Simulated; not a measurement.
Consider Li.

Input

```
crystal:
  lattice:
    - [1.9043511108, -2.304226173, -0.0214120412]
    - [1.9043511108, 2.304226173, -0.0214120412]
    - [-1.8856647525, 0.0, 2.325640108]
  atoms:
    - { symbol: Li, position: [0.0, 0.0, 0.0] }
basis:
  ecutwfc: 420
kpoints:
  mp_grid: { grid: [22, 22, 24] }
  band_path:
    path:
      - [[0.0, 0.0, 0.0], [0.0, 0.0, -0.5], [0.36598444, -0.36598444, -0.5]]
      - [[-0.36598444, -0.63401556, 0.5], [-0.5, -0.5, 0.5], [0.0, 0.0, 0.0], [0.5, -0.5, 0.0]]
      - [[0.0, -0.5, 0.0], [0.0, 0.0, 0.0], [0.0, -0.5, 0.5]]
    npoints: 14
hamiltonian:
  xc: pbe
scf:
  occupations: { method: gaussian, width: 0.1 }
  n_extra_bands: 6
output:
  forces: true
  stress: true
  eigenvalues: true
  populations: true
  dos: { projected: true, de: 0.02, nscf_kmesh: { grid: [27, 27, 29] } }
  bader: true
  write_density: true
  write_potential: true
  elf: true
  volumetric_format: npy
```

Run with:

```sh
dft run input.yaml --threads 4 --pin off --max-ram 8192MiB --backend cpu --events-out ev --progress --plain --runs-dir out
```

Below, planes, directions and counts refer to the conventional cell (a = 3.26 Å, b = 3.26 Å, c = 3.81 Å, α = 89.87°, β = 90.13°, γ = 90.00°).

Space group I4/mmm (the run itself found C2/m); a structure generated by program, which may or may not match a known phase; computed without spin polarisation.

These are results of DFT PBE, scalar-relativistic, plane waves, PAW, not measurements.

Question: Predict the valence pseudo-density and electron localisation function between the atoms.

Answer: Li–Li (2.99 Å): ρ is about 0.05 e/Å³ halfway; the ELF reaches about 0.50 near the midpoint.

Question: Metal or insulator at this level of theory?

Answer: It is metallic or semimetallic at this level of theory: no gap opens.

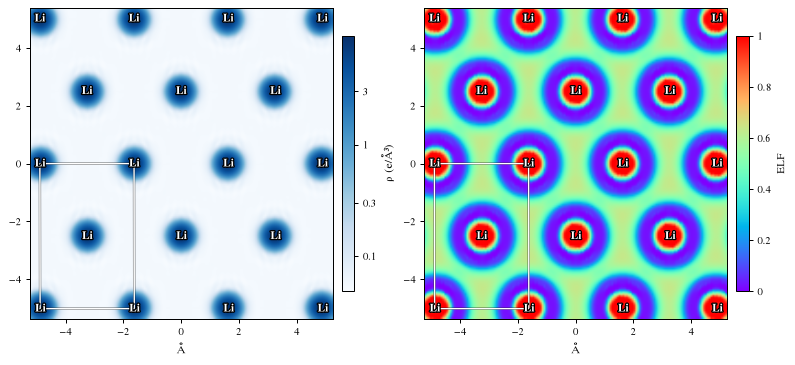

Computed valence pseudo-density and electron localisation function on the (011̄) plane of the conventional cell, in this order. 

Run time: the PBE single point behind this took 22 s (wall time) on 4 threads of Arm Neoverse V2, with a peak memory of 0.98 GiB. The host was shared, so the time is rough. The program was a development build.
